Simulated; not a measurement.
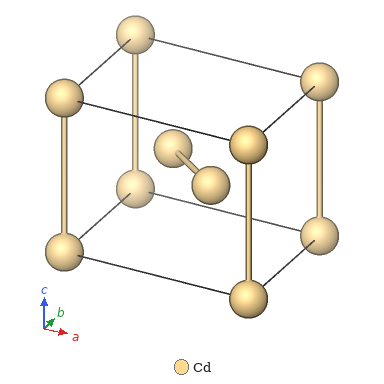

System: Cd, space group P6/mmm (No. 191). The picture shows the conventional cell.

Starting cell:
```yaml
crystal:
  lattice:
    - [5.25865, 0.00000, 0.00000]
    - [-2.62932, 4.55412, 0.00000]
    - [0.00000, 0.00000, 3.17430]
  atoms:
    - { symbol: Cd, position: [0.00000, 0.00000, 0.00000] }
    - { symbol: Cd, position: [0.33333, 0.66667, 0.50000] }
    - { symbol: Cd, position: [0.66667, 0.33333, 0.50000] }
```

How it was computed, with an electronic-structure code: plane-wave DFT, scalar-relativistic PAW made under PBE with cores redone for the functional, no dispersion; the given relaxed cell is scaled uniformly, energy at zero smearing counts from the unscaled cell, pressure at the given Fermi-Dirac smearing is positive in compression. Level: RPBE, no spin polarisation.

| setting | value |
| --- | --- |
| wave cutoff | 420 eV |
| smearing width | 0.1 eV |
| k mesh | 8×8×11 |

V(given) is 25.34 Å³/atom.

What does the calculation give for the energy change per atom and pressure against V/V(given)? The V/V(given) takes the values 0.88, 0.92, 0.96, 1.00, 1.04, 1.08, 1.12.

A third-order Birch–Murnaghan fit gives V0 = 25.41 Å³/atom, B0 = 24.1 GPa. The energy change per atom is 40.55 meV at V/V(given) 0.88 and 19.29 meV at 1.12; the lowest computed point is at V/V(given) 1.00 (0.00 meV), and no other minimum shows. The pressure falls from 5.01 GPa at V/V(given) 0.88 to −1.83 GPa at 1.12, and changes sign near 1.00.

```json
{"V/V(given)": "0.88", "energy change per atom (meV)": "40.55", "pressure (GPa)": "5.01"}
{"V/V(given)": "0.92", "energy change per atom (meV)": "16.38", "pressure (GPa)": "2.85"}
{"V/V(given)": "0.96", "energy change per atom (meV)": "3.90", "pressure (GPa)": "1.25"}
{"V/V(given)": "1.00", "energy change per atom (meV)": "0.00", "pressure (GPa)": "0.08"}
{"V/V(given)": "1.04", "energy change per atom (meV)": "2.34", "pressure (GPa)": "-0.78"}
{"V/V(given)": "1.08", "energy change per atom (meV)": "9.20", "pressure (GPa)": "-1.40"}
{"V/V(given)": "1.12", "energy change per atom (meV)": "19.29", "pressure (GPa)": "-1.83"}
```

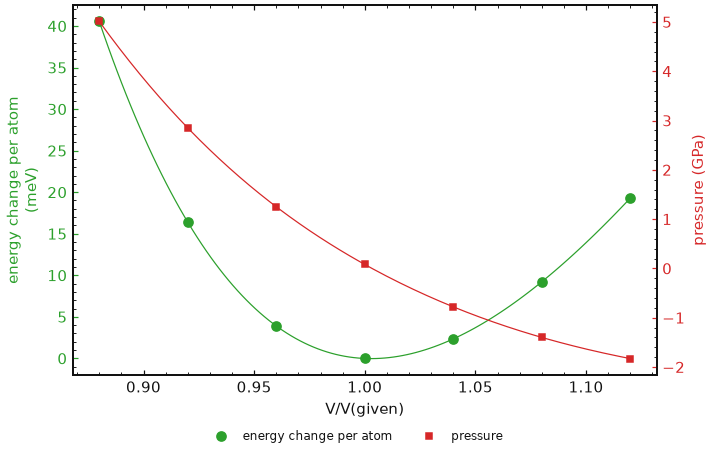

Timing: 7 timed runs behind this (RPBE equation of state; inputs of 3 atoms) took 1.5 to 2.4 s of wall time each (median 1.7 s), on 2 threads of Intel Xeon 6975P-C (Granite Rapids). The hosts were shared, and the program was a development build.
